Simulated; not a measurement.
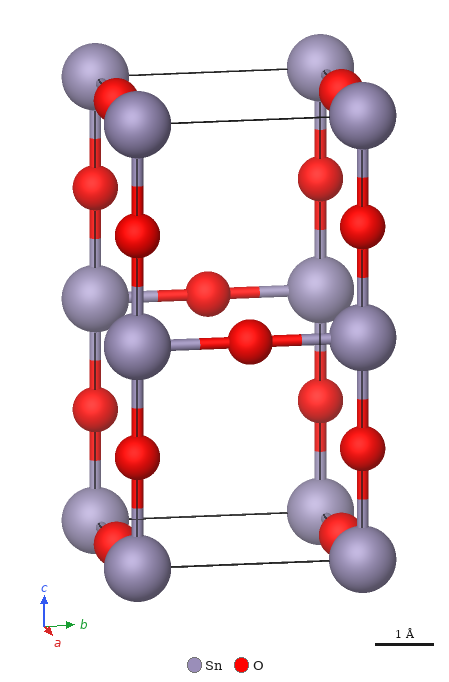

We look at a ball-and-stick model of the crystal slightly off an axis. The edges of the conventional unit cell are marked. Cell: a = 3.95 Å, b = 3.95 Å, c = 7.83 Å, α = 90.00°, β = 90.00°, γ = 90.00°.

The structure was taken from a structure type filled with these elements by a generator (whether the compound takes this form wasn't checked). Earlier steps of the study may have refined or changed the cell and positions. It was run through an electronic-structure code as a DFT input.

Notes on the structure:

The solid is SnO2. Space group: P4_2/mmc (No. 131). Lattice: primitive tetragonal. With Z = 2, the cell contains 2 Sn, 4 O. Around each Sn lie four O in a square planar arrangement at about 2.0 Å. Around each O lie two Sn in a linear arrangement at about 2.0 Å. The bonds build a three-dimensional framework.

The numbers come from an electronic-structure code, DFT PBE, scalar-relativistic, plane waves, PAW, using 420 eV cutoff, a 10×10×6 mesh of k-points, Gaussian smearing of 0.1 eV, no spin polarisation.

Is the electronic structure metallic or gapped?

No gap: in this calculation bands cross the Fermi level.

Predict the Bader charges.

Sn +2.28 e; O -1.14 e.

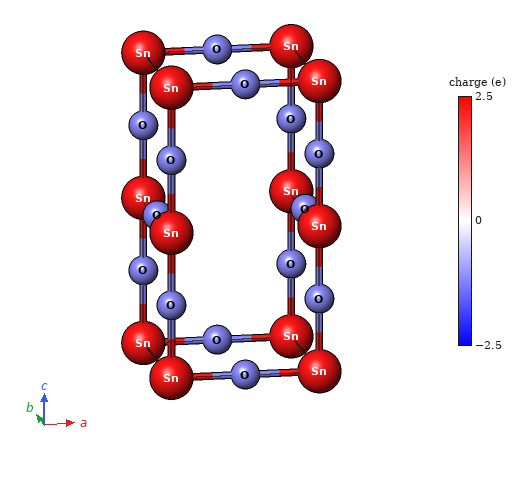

The atoms coloured by those charges. The run's cell of 6 atoms is drawn.

Is this an equilibrium geometry for the method given?

Yes. All forces vanish to within 0.01 eV/Å. The pressure is 0.0 GPa, close to zero.

The PBE single point behind this (6 atoms in its input) took 2 min on one thread of Arm Neoverse V2, with a peak memory of 0.67 GiB. The command was `dft run input.yaml --threads 1 --pin off --max-ram 2048MiB --backend cpu --events-out ev --progress --plain --runs-dir out`. The host was shared with other jobs. The program was a development build.
